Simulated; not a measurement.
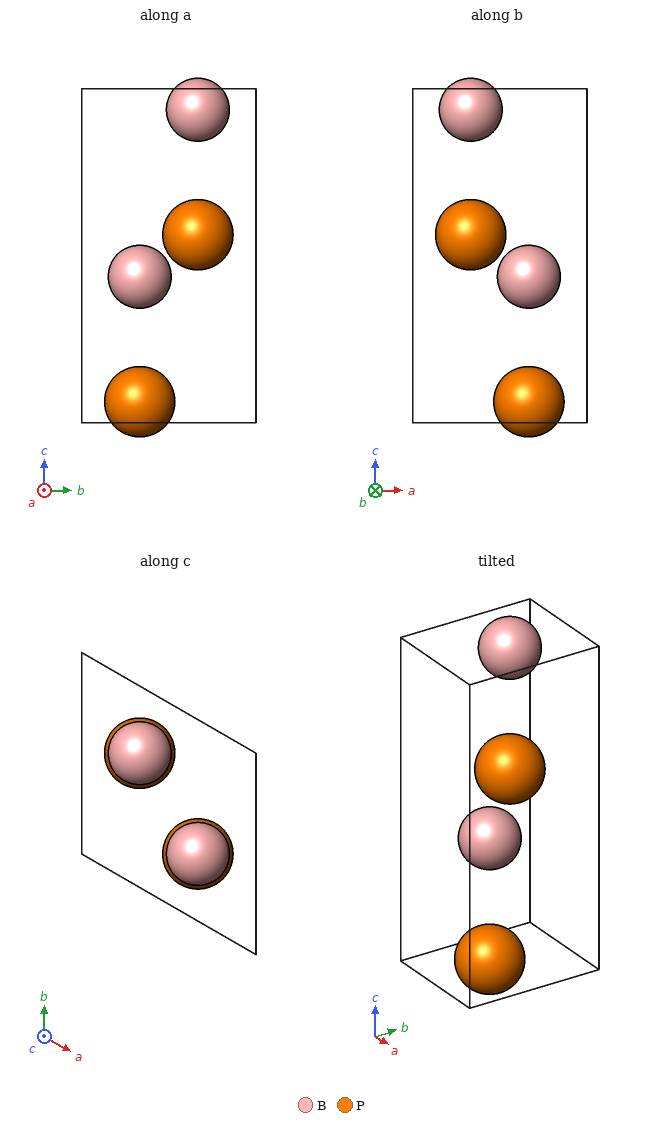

This spheres-only model is shown along the a axis, along the b axis, along the c axis and slightly off an axis. The conventional unit cell is outlined; an atom on or near a face, edge or corner is repeated at each equivalent position.

Lattice parameters: a = 3.199 Å, b = 3.199 Å, c = 5.306 Å, α = 90.00°, β = 90.00°, γ = 120.00°. Put a along x and b in the xy plane.

> Convert the drawing into a POSCAR file, with free fractional coordinates to two decimals.

```
B P
1.0
     3.199    0.000    0.000
    -1.600    2.771    0.000
     0.000    0.000    5.306
B P
2 2
Direct
  0.3333 0.6667 0.94
  0.6667 0.3333 0.44
  0.3333 0.6667 0.56
  0.6667 0.3333 0.06
```

The structure was taken from a structure type filled with these elements by a generator (whether the compound takes this form wasn't checked). Earlier steps of the study may have refined or changed the cell and positions. It was run through an electronic-structure code as a DFT input.

Time and hardware: the HSE06 single point behind this (4 atoms in its input) needed 2.5 min on one thread of Intel Xeon 6975P-C (Granite Rapids), with a peak memory of 0.98 GiB. The host was shared, and the program was a development build.
